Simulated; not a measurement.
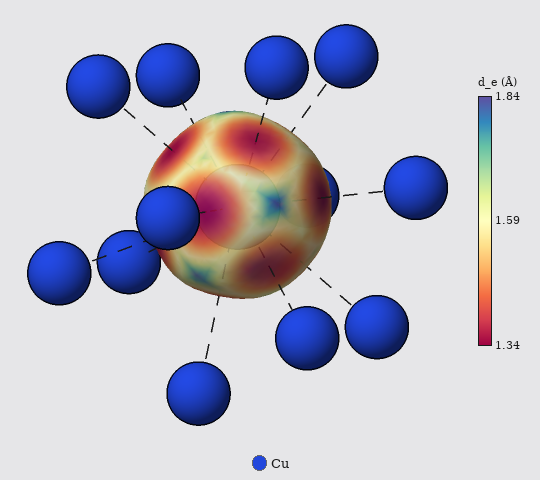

Hirshfeld surface computed for one Cu atom in Cu (P6_3/mmc, No. 194), coloured by d_e. Dashed lines lead to the closest neighbours outside.

The surface is where the fragment's share of the procrystal density (the sum of the densities of spherically averaged neutral Hartree-Fock atoms) equals one half. d_i and d_e are the distances from the surface to the nearest nucleus inside and outside.

The cell is taken from the end point of a relaxation with the program, DFT PBEsol, scalar-relativistic, plane waves, PAW; the starting structure was generated, so it need not be a known form of this composition.

```xyz
2
Lattice="2.5205 0.0000 0.0000 -1.2603 2.1828 0.0000 0.0000 0.0000 4.1167" Properties=species:S:1:pos:R:3 pbc="T T T"
Cu    0.0000    1.4552    3.0875
Cu    1.2603    0.7276    1.0292
```

> What is the shortest distance from the fragment to an atom outside it?

Cu–Cu, 2.52 Å.

> How is the surface shared among contacts (nearest atom inside ··· nearest atom outside)?

Cu···Cu 100 %. The surface faces 12 neighbours with more than 2 % of its area each: 12 Cu.

> Give the size and shape of the surface.

It encloses about 7.6 Å³, has an area of about 19 Å² and a globularity of 1.00 (1 for a sphere).

Time and hardware: a run of the PBEsol cell relaxation behind this (2 atoms in its input) needed 42 s on one thread of Arm Neoverse V1, with a peak memory of 0.38 GiB. Command: `dft run input.yaml --threads 1 --pin off --max-ram 2560MiB --backend cpu --events-out ev --progress --plain --runs-dir out`. The host was shared with other jobs. The program was a development build.
